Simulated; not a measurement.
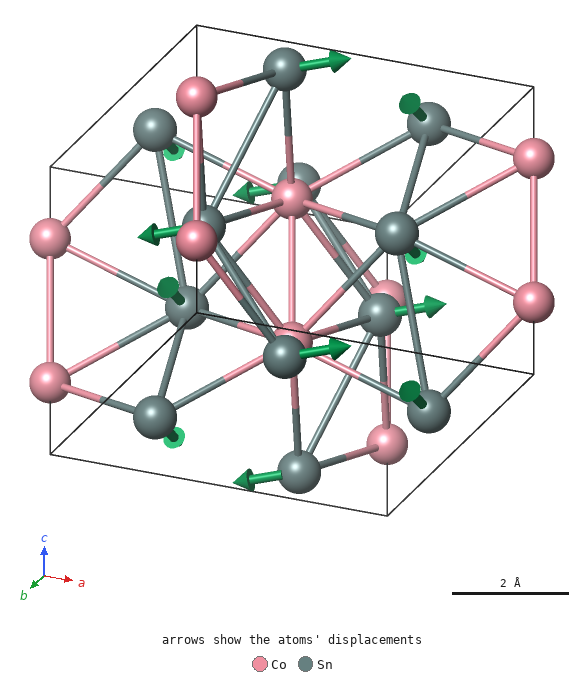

One vibrational mode of solid CoSn$_{2}$ (a generated structure) at the zone centre. The green arrows are the displacements of the atoms (eigenvector over the root of the mass), of arbitrary overall length and sign. The picture is a ball-and-stick view of the conventional cell (2 times the calculation's cell), seen from a free direction. Lengths and directions refer to the drawn axes.

Theory: DFT PBE, scalar-relativistic, plane waves, PAW. (plane-wave cutoff 420 eV; k-point mesh 10 × 10 × 10; occupations fermi dirac; smearing width 0.15 eV; no spin polarisation)

The frequencies depend somewhat on the k-mesh and the smearing.

### What mode is this, and where does it lie in the spectrum?

This is the B₂g mode at 20.3 meV, optical level 9 of 11, counted from below, Raman-active by symmetry. The Co atoms stay at rest; atoms of one kind move against one another, with no net shift of their sublattice.

A run of the PBE phonon calculation behind this took 28 min on 4 threads of Intel Xeon Platinum 8488C (Sapphire Rapids), with a peak memory of 6.5 GiB. The host was shared, and the program was a development build.
